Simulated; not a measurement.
The input:

```
crystal:
  lattice:
    - [4.1629589574, 0.0, 0.0]
    - [0.0, 4.1629589574, 0.0]
    - [0.0, 0.0, 4.9532237659]
  atoms:
    - { symbol: Sn, position: [0.5, 0.5, 0.0] }
    - { symbol: Se, position: [0.0, 0.0, 0.0] }
    - { symbol: S, position: [0.0, 0.0, 0.5] }
basis:
  ecutwfc: 420
kpoints:
  mp_grid: { grid: [12, 12, 10] }
  band_path:
    path:
      - [[0.0, 0.0, 0.0], [0.0, 0.5, 0.0], [0.5, 0.5, 0.0], [0.0, 0.0, 0.0], [0.0, 0.0, 0.5], [0.0, 0.5, 0.5], [0.5, 0.5, 0.5], [0.0, 0.0, 0.5]]
      - [[0.0, 0.5, 0.0], [0.0, 0.5, 0.5]]
      - [[0.5, 0.5, 0.0], [0.5, 0.5, 0.5]]
    npoints: 14
hamiltonian:
  xc: pbe
scf:
  occupations: { method: gaussian, width: 0.1 }
  n_extra_bands: 7
output:
  forces: true
  stress: true
  eigenvalues: true
  populations: true
  dos: { projected: true, de: 0.02, nscf_kmesh: { grid: [15, 15, 12] } }
  bader: true
```

Launched with:
```bash
dft run input.yaml --threads 1 --pin off --max-ram 2560MiB --backend cpu --events-out ev --progress --plain --runs-dir out
```

What Bader charges does it give?

The Bader charges are Sn +0.98 e, Se −0.40 e and S −0.58 e. Summed over the cell, Sn gives up most (1.0 e) and S takes most (0.6 e). S has the largest basins, 32.8 Å³ on average, and Se the smallest, 24.6 Å³.

The structure is an invented one, so it need not be a known or stable phase.

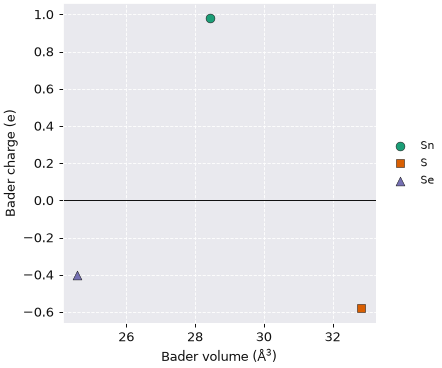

Bader charges of the atoms (positive: electrons lost), against the volumes of their basins.

Timing: the PBE single point behind this (3 atoms in its input) took 34 s of wall time on one thread of Intel Xeon 6975P-C (Granite Rapids), with a peak memory of 0.66 GiB. The host was shared, and the program was a development build.
